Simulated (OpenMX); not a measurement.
# TiC (P-6m2) in OpenMX: notebook

The runs below take TiC through band structure, with PBE.

Everything below comes from runs of OpenMX 3.8.5. Logs are shortened: lines on timing, memory, paths and dates and some standing lists are left out, and cuts for length are marked.

### 1 Starting point

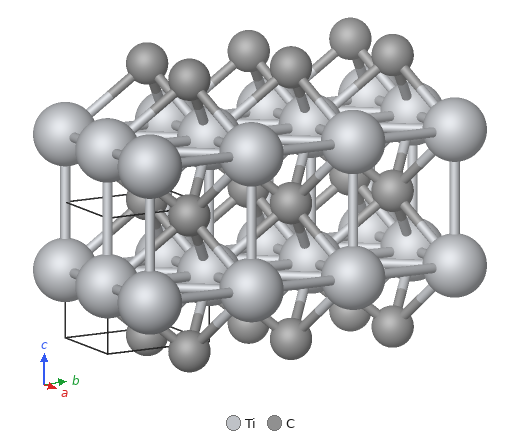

The structure, seen slightly off an axis (titanium light grey, carbon grey).

The cell was built by a generator and needn't be a form met in nature.

### 2 Band structure, PBE

The input, TiC.dat:

```
System.CurrrentDirectory             ./
System.Name                          TiC
DATA.PATH                            ./DFT_DATA13
level.of.stdout                      1
level.of.fileout                     0
Species.Number                       2
<Definition.of.Atomic.Species
  Ti  Ti7.0-s3p2d2           Ti_PBE13
  C   C6.0-s2p2d1            C_PBE13
Definition.of.Atomic.Species>

Atoms.Number                         2
Atoms.SpeciesAndCoordinates.Unit     FRAC
<Atoms.SpeciesAndCoordinates
    1  Ti    0.0000000000    0.0000000000    0.5000000000   6.000  6.000
    2  C     0.3333300000    0.6666700000    0.0000000000   2.000  2.000
Atoms.SpeciesAndCoordinates>

Atoms.UnitVectors.Unit               Ang
<Atoms.UnitVectors
     2.9204064000    0.0000000000    0.0000000000
    -1.4601984000    2.5291392000    0.0000000000
     0.0000000000    0.0000000000    2.6979700000
Atoms.UnitVectors>

scf.XcType                           GGA-PBE
scf.SpinPolarization                 off
scf.ElectronicTemperature            580.226
scf.energycutoff                     400.0
scf.maxIter                          100
scf.EigenvalueSolver                 band
scf.Kgrid                            7 7 7
scf.Mixing.Type                      rmm-diisk
scf.Init.Mixing.Weight               0.05
scf.Min.Mixing.Weight                0.001
scf.Max.Mixing.Weight                0.3
scf.Mixing.History                   25
scf.Mixing.StartPulay                8
scf.criterion                        1.0e-8
scf.stress.tensor                    on
MD.Type                              nomd
Band.dispersion                      on
Band.Nkpath                          9
<Band.kpath
   10   0.000000  0.000000  0.000000    0.500000  0.000000  0.000000  G M
    6   0.500000  0.000000  0.000000    0.333333  0.333333  0.000000  M K
   11   0.333333  0.333333  0.000000    0.000000  0.000000  0.000000  K G
    9   0.000000  0.000000  0.000000    0.000000  0.000000  0.500000  G A
   10   0.000000  0.000000  0.500000    0.500000  0.000000  0.500000  A L
    6   0.500000  0.000000  0.500000    0.333333  0.333333  0.500000  L H
   11   0.333333  0.333333  0.500000    0.000000  0.000000  0.500000  H A
    9   0.500000  0.000000  0.500000    0.500000  0.000000  0.000000  L M
    9   0.333333  0.333333  0.000000    0.333333  0.333333  0.500000  K H
Band.kpath>
```

Potentials or basis: OpenMX 2013 PBE set, Ti7.0-s3p2d2, C6.0-s2p2d1, grid cutoff 400 Ry.

Started as:

```console
$ openmx TiC.dat -nt 1 > TiC.std
```

TiC.out:

```text
Required cutoff energy (Ryd) for 3D-grids = 400.0000
      Used cutoff energy (Ryd) for 3D-grids = 388.8630, 388.8652, 388.8014
  Num. of grids of a-, b-, and c-axes = 30, 30, 32

  Num.Grid1.    30
  Num.Grid2.    30
  Num.Grid3.    32

  Cell_Volume =    134.477506570882 (Bohr^3)
  GridVol     =      0.004669357867 (Bohr^3)
  Cell vectors (bohr) of the grid cell (gtv)
    gtv_a =  0.183958929043,  0.000000000000,  0.000000000000
    gtv_b = -0.091979162165,  0.159312669166,  0.000000000000
    gtv_c =  0.000000000000,  0.000000000000,  0.159325750794
    |gtv_a| =  0.183958929043
    |gtv_b| =  0.183958399725
    |gtv_c| =  0.159325750794

***********************************************************

***********************************************************
                  SCF history at MD= 1
***********************************************************

   SCF=   1  NormRD=  1.000000000000  Uele= -16.176803084674
   SCF=   2  NormRD=  1.322195216895  Uele= -16.182699060968
   SCF=   3  NormRD=  1.282585397443  Uele= -16.186379259526
   SCF=   4  NormRD=  0.745583446576  Uele= -16.253533868301
   SCF=   5  NormRD=  0.489054130732  Uele= -16.379249679312
   SCF=   6  NormRD=  0.317771456370  Uele= -16.421368372296
   SCF=   7  NormRD=  0.214159226160  Uele= -16.451035694391
   SCF=   8  NormRD=  0.145006306246  Uele= -16.464110782348
   SCF=   9  NormRD=  0.020047936801  Uele= -16.482824249487
   SCF=  10  NormRD=  0.022734483056  Uele= -16.472128310404
   SCF=  11  NormRD=  0.000705545827  Uele= -16.475660175238
   SCF=  12  NormRD=  0.000060024899  Uele= -16.475742156323
   SCF=  13  NormRD=  0.000004810503  Uele= -16.475721445865
   SCF=  14  NormRD=  0.000000755030  Uele= -16.475722499805
   SCF=  15  NormRD=  0.000000249772  Uele= -16.475722613485
   SCF=  16  NormRD=  0.000000031482  Uele= -16.475722599450
   SCF=  17  NormRD=  0.000000001824  Uele= -16.475722584229
   SCF=  18  NormRD=  0.000000000463  Uele= -16.475722583802

***********************************************************
        Total energy (Hartree) at MD = 1
***********************************************************

  Uele.        -16.475722583802

  Ukin.         27.987518345302
  UH0.       -1073.772393620136
  UH1.           0.026438374673
  Una.         -37.497029056648
  Unl.           5.509659274154
  Uxc0.         -5.286907440418
  Uxc1.         -5.286907440418
  Ucore.      1023.166078183769
[... 94 lines left out ...]
   11   -0.11381423173514  -0.11381423173514
   12   -0.01601202794091  -0.01601202794091
   13   -0.01569062249868  -0.01569062249868
   14    0.13303027295227   0.13303027295227
   [... 18 higher levels ...]

***********************************************************
                   Mulliken populations
***********************************************************

  Total spin moment (muB)   0.000000000

                    Up spin      Down spin     Sum           Diff
      1   Ti      5.987851920  5.987851920  11.975703840   0.000000000
      2    C      2.012148080  2.012148080   4.024296160   0.000000000

 Sum of MulP: up   =     8.00000 down          =     8.00000
              total=    16.00000 ideal(neutral)=    16.00000

  Decomposed Mulliken populations

    1   Ti          Up spin      Down spin     Sum           Diff
            multiple
  s           0    0.992477200  0.992477200   1.984954401   0.000000000
   sum over m      0.992477200  0.992477200   1.984954401   0.000000000
  s           1    0.263399243  0.263399243   0.526798486   0.000000000
   sum over m      0.263399243  0.263399243   0.526798486   0.000000000
  s           2    0.018450158  0.018450158   0.036900316   0.000000000
   sum over m      0.018450158  0.018450158   0.036900316   0.000000000
   sum over m+mul  1.274326602  1.274326602   2.548653203   0.000000000
  px          0    0.981997026  0.981997026   1.963994052   0.000000000
  py          0    0.982047006  0.982047006   1.964094013   0.000000000
  pz          0    0.977976017  0.977976017   1.955952033   0.000000000
   sum over m      2.942020049  2.942020049   5.884040098   0.000000000
  px          1    0.110686409  0.110686409   0.221372818   0.000000000
  py          1    0.110568640  0.110568640   0.221137280   0.000000000
  pz          1    0.133815464  0.133815464   0.267630929   0.000000000
   sum over m      0.355070513  0.355070513   0.710141027   0.000000000
   sum over m+mul  3.297090562  3.297090562   6.594181125   0.000000000
  d3z^2-r^2   0    0.277168994  0.277168994   0.554337987   0.000000000
  dx^2-y^2    0    0.234804495  0.234804495   0.469608990   0.000000000
  dxy         0    0.235578858  0.235578858   0.471157717   0.000000000
  dxz         0    0.329279312  0.329279312   0.658558625   0.000000000
  dyz         0    0.329253359  0.329253359   0.658506718   0.000000000
   sum over m      1.406085018  1.406085018   2.812170037   0.000000000
  d3z^2-r^2   1   -0.003515539 -0.003515539  -0.007031079   0.000000000
  dx^2-y^2    1   -0.000378648 -0.000378648  -0.000757296   0.000000000
  dxy         1   -0.000324850 -0.000324850  -0.000649700   0.000000000
  dxz         1    0.007279857  0.007279857   0.014559714   0.000000000
  dyz         1    0.007288918  0.007288918   0.014577836   0.000000000
   sum over m      0.010349738  0.010349738   0.020699475   0.000000000
   sum over m+mul  1.416434756  1.416434756   2.832869512   0.000000000

    2    C          Up spin      Down spin     Sum           Diff
            multiple
  s           0    0.549272481  0.549272481   1.098544962   0.000000000
   sum over m      0.549272481  0.549272481   1.098544962   0.000000000
  s           1    0.002620825  0.002620825   0.005241651   0.000000000
   sum over m      0.002620825  0.002620825   0.005241651   0.000000000
   sum over m+mul  0.551893307  0.551893307   1.103786613   0.000000000
  px          0    0.502134600  0.502134600   1.004269200   0.000000000
  py          0    0.502193696  0.502193696   1.004387393   0.000000000
  pz          0    0.478438877  0.478438877   0.956877754   0.000000000
   sum over m      1.482767173  1.482767173   2.965534347   0.000000000
  px          1   -0.012971985 -0.012971985  -0.025943970   0.000000000
  py          1   -0.012992962 -0.012992962  -0.025985924   0.000000000
  pz          1   -0.012328419 -0.012328419  -0.024656839   0.000000000
   sum over m     -0.038293366 -0.038293366  -0.076586732   0.000000000
   sum over m+mul  1.444473807  1.444473807   2.888947614   0.000000000
  d3z^2-r^2   0    0.007090401  0.007090401   0.014180803   0.000000000
  dx^2-y^2    0    0.002706375  0.002706375   0.005412750   0.000000000
  dxy         0    0.002709643  0.002709643   0.005419286   0.000000000
  dxz         0    0.001639578  0.001639578   0.003279156   0.000000000
  dyz         0    0.001634969  0.001634969   0.003269937   0.000000000
   sum over m      0.015780966  0.015780966   0.031561932   0.000000000
   sum over m+mul  0.015780966  0.015780966   0.031561932   0.000000000

***********************************************************
       xyz-coordinates (Ang) and forces (Hartree/Bohr)
***********************************************************

<coordinates.forces
  2
    1    Ti     0.00000   0.00000   1.34899  -0.000257753072 -0.000478527367  0.000000001864
    2     C    -0.00001   1.68610   0.00000   0.000258720513  0.000477959869 -0.000000001862
coordinates.forces>

***********************************************************
       Fractional coordinates of the final structure
***********************************************************

     1     Ti     0.00000000000000   0.00000000000000   0.50000000000000
     2      C     0.33333000000000   0.66667000000000   0.00000000000000
```

TiC.std:

```text
*******************************************************
 Welcome to OpenMX   Ver. 3.8.5
 Copyright (C), 2002-2014, T. Ozaki
 OpenMX comes with ABSOLUTELY NO WARRANTY.
 This is free software, and you are welcome to
 redistribute it under the constitution of the GNU-GPL.
*******************************************************
[... 227 lines left out ...]
  Uzs   =       0.000000000000
  Uzo   =       0.000000000000
  Uef   =       0.000000000000
  UvdW  =       0.000000000000
  Utot  =     -65.153543379721

*******************************************************
             MD or geometry opt. at MD = 1
*******************************************************

outputting data on grids to files...

The calculation was normally finished.
```

It took 92 s on 1 thread of Arm Neoverse V1, shared host; peak memory 0.59 GiB.

Results:

- Free energy: -1772.9212 eV
- Pressure: 19.1 GPa
- Largest force: 0.028 eV/Å
- Band gap along the path: none (metal or under the smearing width)
- Mulliken charges: Ti +0.02; C -0.02 e

Forces on the atoms (eV/Å):
```
Ti  -0.013 -0.025  0.000
C    0.013  0.025  0.000
```

Levels at the corners of the path, in eV from the Fermi level:
```tsv
point	band 4	band 5	band 6	band 7	band 8	band 9	band 10	band 11	band 12	band 13
Γ	-31.89	-12.15	-1.34	-1.32	-0.98	2.23	3.73	3.73	6.39	6.40
M	-31.80	-9.41	-4.92	-0.71	-0.64	0.78	3.33	4.09	4.56	7.41
K	-31.80	-9.03	-3.53	-3.21	-0.55	2.34	2.53	3.08	3.98	8.19
Γ	-31.89	-12.15	-1.34	-1.32	-0.98	2.23	3.73	3.73	6.39	6.40
A	-32.21	-8.92	-5.75	-0.12	-0.12	1.30	1.33	4.95	5.51	5.52
L	-32.32	-8.91	-4.08	-2.57	-2.08	1.71	3.85	4.90	6.58	8.25
H	-32.53	-8.61	-4.70	-3.72	-0.22	1.22	4.65	5.78	6.07	8.42
A|L	-32.21	-8.92	-5.75	-0.12	-0.12	1.30	1.33	4.95	5.51	5.52
M|K	-31.80	-9.41	-4.92	-0.71	-0.64	0.78	3.33	4.09	4.56	7.41
H	-32.53	-8.61	-4.70	-3.72	-0.22	1.22	4.65	5.78	6.07	8.42
```

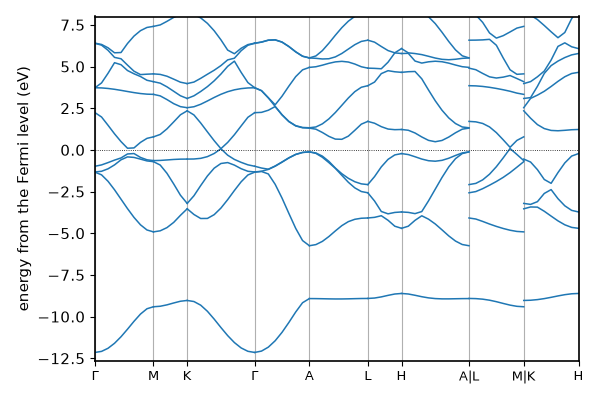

Bands along the path. Deeper bands lie below the picture.

Caveat: Mulliken charges move with the basis; the basis of atomic orbitals isn't converged, which shifts pressures, moduli and gaps.

(Part 1 of 3 ends here.)
